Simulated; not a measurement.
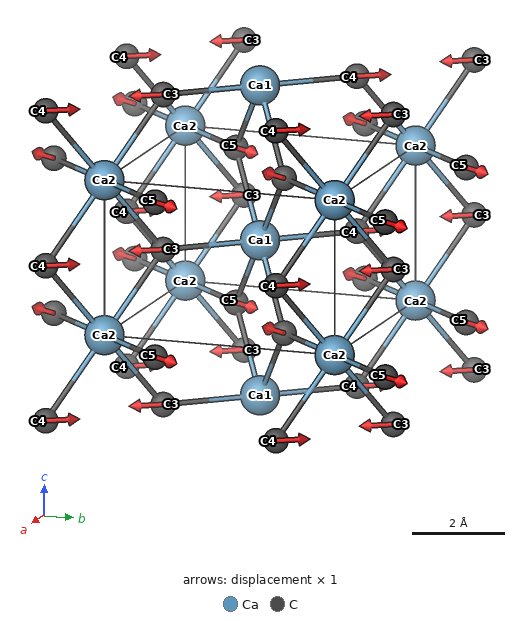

A relaxation of solid CaC$_{2}$ (built on the MgF2-58 type type). The starting structure is drawn; red arrows show the displacements (the part carried along by the change of the cell is left out), at their true length.

The picture is a ball-and-stick view of the cell of the calculation, seen slightly off an axis.

These are results of DFT, PBEsol, plane waves, PAW, not measurements.

The input:
```yaml
crystal:
  lattice:
    - [5.23206216, 0.0, 0.0]
    - [0.0, 5.33456111, 0.0]
    - [0.0, 0.0, 3.48392547]
  atoms:
    - { symbol: Ca, position: [0.5, 0.5, 0.5] }
    - { symbol: Ca, position: [0.0, 0.0, 0.0] }
    - { symbol: C, position: [0.785832, 0.179816, 0.5] }
    - { symbol: C, position: [0.214168, 0.820184, 0.5] }
    - { symbol: C, position: [0.285832, 0.320184, 0.0] }
    - { symbol: C, position: [0.714168, 0.679816, 0.0] }
kpoints:
  mp_grid: { grid: [4, 4, 6] }
hamiltonian:
  xc: pbesol
scf:
  occupations: { method: fermi_dirac, width: 0.03 }
relax:
  f_tol: 0.01
  cell: {}
  max_steps: 120
output:
  write_density: true
  write_potential: true
  elf: true
  volumetric_format: npy
```

Command:
```bash
dft run input.yaml --threads 2 --pin off --max-ram 2211MiB --backend cpu --events-out ev --progress --plain --runs-dir out
```

Q: What happened in the run?

A: After 22 accepted moves (28 points after the start) the energy has fallen by 3291 meV per atom. Largest force component: 0.39 eV/Å at the start, 0.0032 eV/Å at the end. Pressure: 7.07 GPa at the start and 0.00 GPa at the end. The line search rejected the trial steps at points 7, 13, 17 of the run, counted from 0. The SCF was repeated 3 times at an unchanged geometry on a basis and grid sized afresh for the cell, which shifted the energy by 110 meV per atom at most. The largest moves relative to the cell, 0.79 Å, are those of C3, C4, C5 and C6. C5 goes along [1 2 0]. Ca stays in place. The volume changes by −2.2 %, with a 5.232 → 4.844 Å (−7.4 %), b 5.335 → 3.735 Å (−30.0 %), c 3.484 → 5.259 Å (+51.0 %). Some distances before and after: Ca1–Ca1 3.484 → 5.259 Å, C3–C4 2.950 → 1.256 Å, Ca1–C3 3.923 → 2.589 Å, Ca1–C5 2.283 → 2.704 Å. New near contacts form: C3–C4 (2.95 → 1.26 Å), C5–C6 (2.95 → 1.26 Å), Ca1–C3 (3.92 → 2.59 Å), Ca1–C4 (3.92 → 2.59 Å). Bond angles that change, for instance: C5–Ca1–C5 99.5° → 153.1°, Ca2–C3–Ca2 99.5° → 153.1°, Ca1–C3–Ca2 129.8° → 99.3°. The space group (tolerance 0.01 Å) goes from Pnnm (No. 58) to Immm (No. 71). The run took 65 s on 2 threads of Arm Neoverse V2, on a shared host, peak memory 0.39 GiB.
